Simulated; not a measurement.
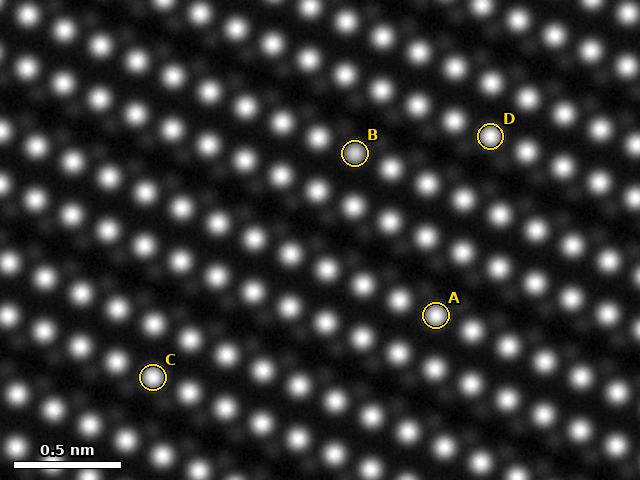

Z-contrast image of ThP (Cmcm, No. 63) along [201]. Simulated incoherent Z contrast: every atom adds Z^1.6 spread by a probe of 0.69 Å full width; channelling and multiple scattering are left out. The probe carries 15 % of its weight in a tail 2.5 times as wide. The display is stretched by a gamma of 0.65; percentages refer to the linear signal. Shot noise was added.

The sample is 4 repeats (37.3 Å) thick. One point defect was put into the perfect crystal, without relaxing the atoms around it. Brightness is counted from the darkest point of the image. Host structure: the input geometry of an electronic-structure calculation (not necessarily at equilibrium); the starting structure was generated, so it need not be a known form of this composition.

Which ringed column holds the defect, and does it scatter more or less than its equals?

B; it scatters less. The column holds 4 atoms (Th) through the sample, and one Th atom is missing, so its peak drops to about 75 % of that of its equals.

Timing: the PBE single point behind this (4 atoms in its input) took 6.8 s of wall time on 2 threads (processor not recorded). The program was a development build.
